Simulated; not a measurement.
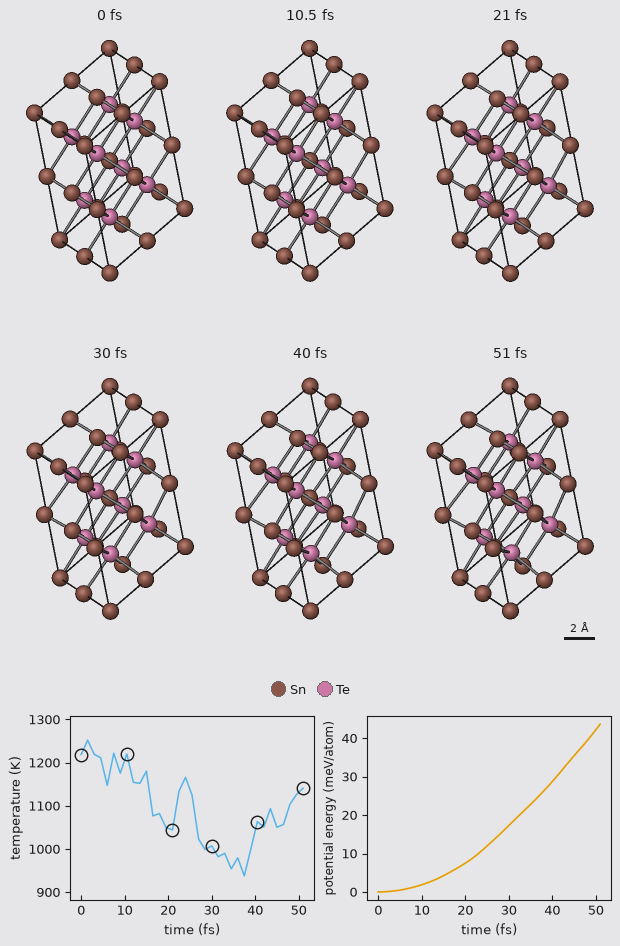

Molecular dynamics of a 16-atom cell of SnTe (built on the rocksalt type), of which 51 fs are on record. Frames and the history of the run. The picture is a ball-and-stick view of the reduced simulation cell, seen slightly off an axis. Bonds to atoms that aren't drawn are left out. Lengths and directions refer to the drawn axes.

All numbers below come from DFT, PBE, plane waves, PAW. Settings: plane-wave cutoff 420 eV; k-point mesh 2 × 2 × 2; Fermi-Dirac smearing 0.112 eV; Langevin thermostat (NVT); set temperature 1300 K; time step 1.5 fs.

Input
```yaml
crystal:
  lattice:
    - [0.0, 6.3786600663, 6.3786600663]
    - [6.3786600663, 0.0, 6.3786600663]
    - [6.3786600663, 6.3786600663, 0.0]
  atoms:
    - { symbol: Sn, position: [0.0, 0.0, 0.0] }
    - { symbol: Te, position: [0.25, 0.25, 0.25] }
    - { symbol: Sn, position: [0.0, 0.0, 0.5] }
    - { symbol: Te, position: [0.25, 0.25, 0.75] }
    - { symbol: Sn, position: [0.0, 0.5, 0.0] }
    - { symbol: Te, position: [0.25, 0.75, 0.25] }
    - { symbol: Sn, position: [0.0, 0.5, 0.5] }
    - { symbol: Te, position: [0.25, 0.75, 0.75] }
    - { symbol: Sn, position: [0.5, 0.0, 0.0] }
    - { symbol: Te, position: [0.75, 0.25, 0.25] }
    - { symbol: Sn, position: [0.5, 0.0, 0.5] }
    - { symbol: Te, position: [0.75, 0.25, 0.75] }
    - { symbol: Sn, position: [0.5, 0.5, 0.0] }
    - { symbol: Te, position: [0.75, 0.75, 0.25] }
    - { symbol: Sn, position: [0.5, 0.5, 0.5] }
    - { symbol: Te, position: [0.75, 0.75, 0.75] }
kpoints:
  mp_grid: { grid: [2, 2, 2] }
hamiltonian:
  xc: pbe
scf:
  occupations: { method: fermi_dirac, width: 0.112 }
md:
  ensemble: nvt_langevin
  temperature: 1300
  timestep: 1.5
  n_steps: 40
  initial_velocities: maxwell_boltzmann
  seed: 7228
```

Run as
```bash
dft run input.yaml --threads 4 --pin off --max-ram 3686MiB --backend cpu --events-out ev --progress --plain --runs-dir out
```

**What do the frames and curves show?**

In the second half of the run the atoms are, in the root-mean-square, this far from where they began (common drift taken out): Sn 0.18 Å, Te 0.16 Å. The run lasts only 51 fs, too short to tell vibration from diffusion. Over the second half the temperature averages 1038 K (spread ±60 K). The potential energy still changes at the end, so equilibrium isn't shown. The potential energy in the second half lies on average 27.2 meV per atom above the first frame. The run was cut off by its time limit after 34 steps.

The run took 7.6 min on 4 threads of Arm Neoverse N1, with other jobs on the host, peak memory 2.3 GiB.
